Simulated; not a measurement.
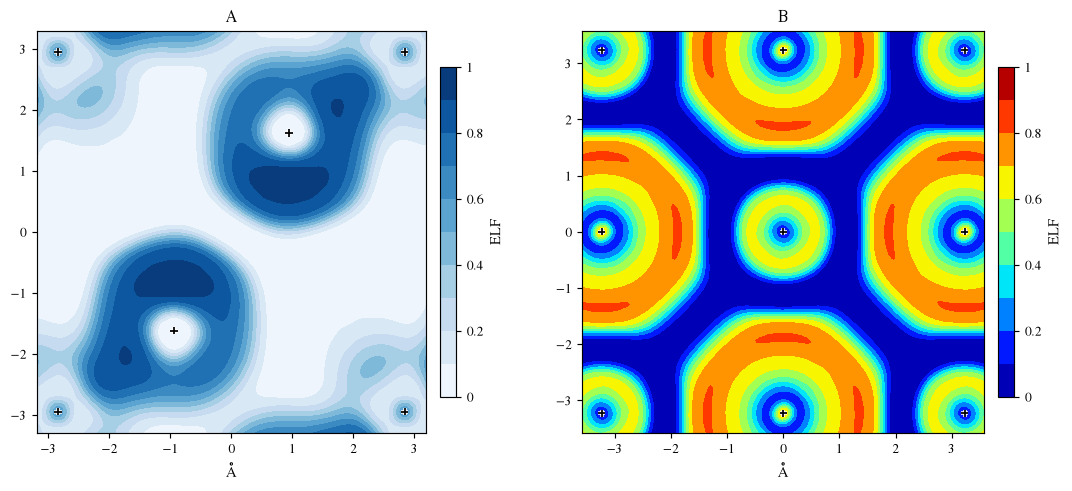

The ELF of 2 systems, each on a plane through atoms (crosses mark nuclei in the plane).

These are results of DFT, r2SCAN, plane waves, PAW, not measurements.

System 1: SiS$_{2}$, the (010) plane of the conventional cell. Space group C2/m; started from the 1T (CdI2) bulk prototype, which need not be the ambient phase; changed on purpose from its base cell (uniaxial x strain -3.4%); computed pressure about 4 GPa in this cell.

System 2: NaI, the (001) plane of the conventional cell. Space group Fm-3m; started from the rocksalt prototype, which need not be the ambient phase.

```
Na I
1.0
     6.45944    0.00000    0.00000
     0.00000    6.45944    0.00000
     0.00000    0.00000    6.45944
Na I
4 4
Cartesian
  0.0000 0.0000 0.0000
  3.2297 3.2297 0.0000
  3.2297 0.0000 3.2297
  0.0000 3.2297 3.2297
  3.2297 0.0000 0.0000
  0.0000 3.2297 0.0000
  0.0000 0.0000 3.2297
  3.2297 3.2297 3.2297
```

> Which map belongs to which system?

Panel A is system 1, SiS$_{2}$: the plane holds Si and S. Si–S (2.31 Å): the ELF peaks at about 0.90 between the atoms. Panel B is system 2, NaI: the plane holds Na and I. Na–I (3.23 Å): the ELF peaks at about 0.80 in the valence shell of I, 1.3 Å from its nucleus, and falls to about 0 next to Na: a largely ionic contact.

Of two timed runs behind this (r2SCAN single point; inputs of 2 to 3 atoms), the shorter needed 3.3 s of wall time and the longer 4.3 s, on 2 to 4 threads of Arm Neoverse V2. Launch command of the longer: `dft run input.yaml --threads 4 --pin off --max-ram 3686MiB --backend cpu --events-out ev --progress --plain --runs-dir out`. The hosts were shared with other jobs. The program was a development build.
